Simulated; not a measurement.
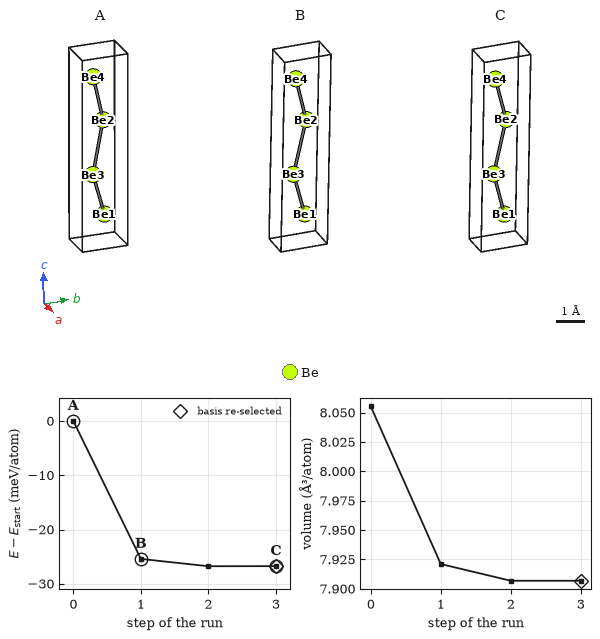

Frames of a relaxation of crystalline Be (a generated structure, set up in P1) (coarse preliminary run), marked on the history of the run. The picture is a ball-and-stick view of the cell of the calculation, seen slightly off an axis.

Computed with an electronic-structure code, DFT PBE, scalar-relativistic, plane waves, PAW.

Input
```yaml
crystal:
  lattice:
    - [2.2968125933, 0.0420330851, -0.0027311524]
    - [-1.1120045771, 1.9272980796, -0.034016964]
    - [-0.0085906574, -0.1285105688, 7.2051499495]
  atoms:
    - { symbol: Be, position: [0.3467813082, 0.6758493935, 0.1288314107] }
    - { symbol: Be, position: [0.3356164201, 0.6489845684, 0.6216433527] }
    - { symbol: Be, position: [0.6412584145, 0.3386207159, 0.3680228611] }
    - { symbol: Be, position: [0.6763438572, 0.3365453222, 0.8815023755] }
basis:
  ecutwfc: 420
kpoints:
  mp_grid: { grid: [12, 12, 4] }
hamiltonian:
  xc: pbe
scf:
  occupations: { method: gaussian, width: 0.2 }
  lower_state_search: "off"
output:
  forces: true
  stress: true
  eigenvalues: true
relax:
  adjacent_minimum: "off"
  f_tol: 0.025
  max_steps: 60
  cell: { stress_tol: 0.25 }
```

Launched with:
```bash
dft run input.yaml --threads 1 --pin off --max-ram 2560MiB --backend cpu --events-out ev --progress --plain --runs-dir out
```

What happens along the run?

Be3 moves most relative to the cell: 0.081 Å along [3 −1 1]. The volume changes by −1.8 %, with a 2.297 → 2.264 Å (−1.5 %), b 2.225 → 2.263 Å (+1.7 %), c 7.206 → 7.127 Å (−1.1 %), α 91.7° → 90.0°, β 90.2° → 90.0°, γ 118.9° → 120.0°. Near-neighbour distances that change, for instance: Be2–Be3 2.307 → 2.210 Å, Be1–Be3 2.116 → 2.209 Å, Be2–Be3 (another image) 2.281 → 2.210 Å, Be2–Be4 2.263 → 2.210 Å. The space group (tolerance 0.01 Å) goes from P1 (No. 1) to P6_3/mmc (No. 194). After 2 accepted moves (3 points after the start) the energy has fallen by 26.8 meV per atom. The largest force component goes from 0.45 to 0.0036 eV/Å. The pressure goes from −1.66 to −0.05 GPa. At 1 point the geometry stayed and the basis and grid were re-selected for the new cell (energy shift of less than 0.05 meV per atom at most each time). From step 0 to 1: Be3 moves most (0.06 Å), volume −1.7 %, energy −25.4 meV per atom. From step 1 to 3: Be3 moves most (0.03 Å), volume −0.2 %, energy −1.3 meV per atom.

Cost: the PBE cell relaxation behind this (4 atoms in its input) needed 74 s of wall time on one thread of Arm Neoverse N1, with a peak memory of 0.4 GiB. The host was shared, so the time is rough. The program was a development build.
